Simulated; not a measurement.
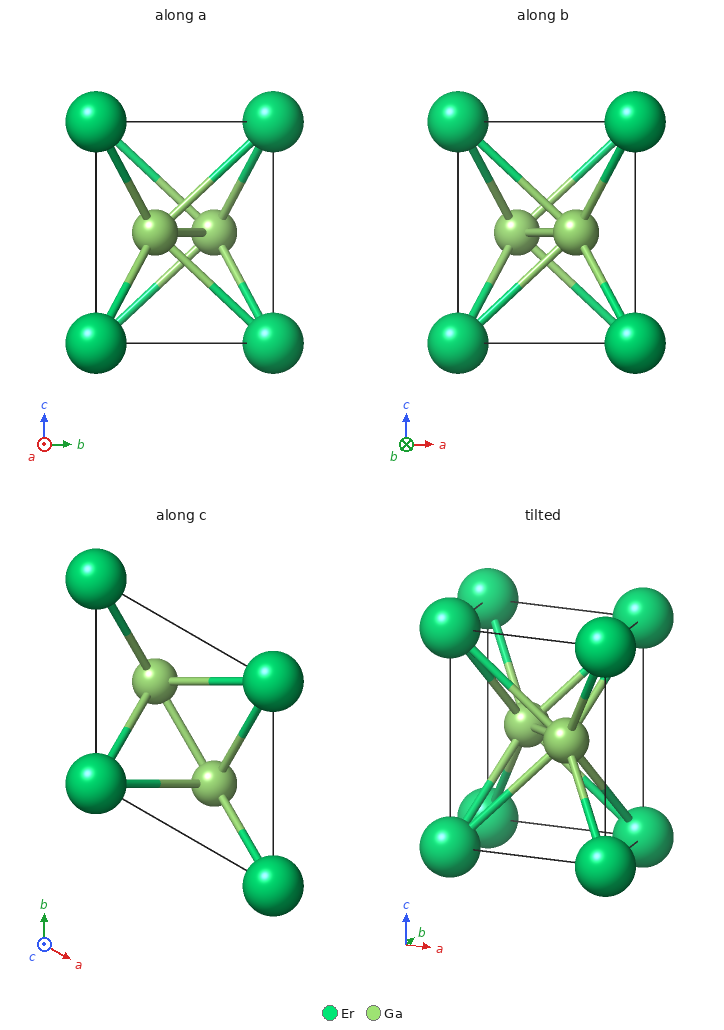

Ball-and-stick representation of a periodic structure, projected along the a axis, along the b axis, along the c axis and slightly off an axis. Atoms at the boundary of the conventional unit cell (the box) are drawn once for each face, edge or corner they touch.

Lattice parameters: a = 4.0433 Å, b = 4.0433 Å, c = 4.3779 Å, α = 90.000°, β = 90.000°, γ = 120.000°.

Transcribe the picture into a CIF with its space group and independent sites.

```cif
data_structure
_symmetry_space_group_name_H-M 'P 6/m m m'
_symmetry_Int_Tables_number 191
_cell_length_a 4.0433
_cell_length_b 4.0433
_cell_length_c 4.3779
_cell_angle_alpha 90.000
_cell_angle_beta 90.000
_cell_angle_gamma 120.000
_cell_volume 61.98
loop_
_atom_site_label
_atom_site_type_symbol
_atom_site_symmetry_multiplicity
_atom_site_Wyckoff_symbol
_atom_site_fract_x
_atom_site_fract_y
_atom_site_fract_z
_atom_site_occupancy
Er1 Er 1 a 0.0000 0.0000 0.0000 1
Ga1 Ga 2 d 0.3333 0.6667 0.5000 1
```

The model was built from a structure type known for this compound. Earlier steps of the study, as a rule a relaxation of our own, may have changed the cell and positions, so they can lie some per cent off the listed ones. It went into a calculation with the program.

The LDA+U single point behind this (3 atoms in its input) took 5.1 s of wall time on 4 threads of Arm Neoverse V1, with a peak memory of 0.46 GiB. Command: `dft run input.yaml --threads 4 --pin off --max-ram 9216MiB --backend cpu --events-out ev --progress --plain --runs-dir out`. The host was shared with other jobs. The program was a development build.
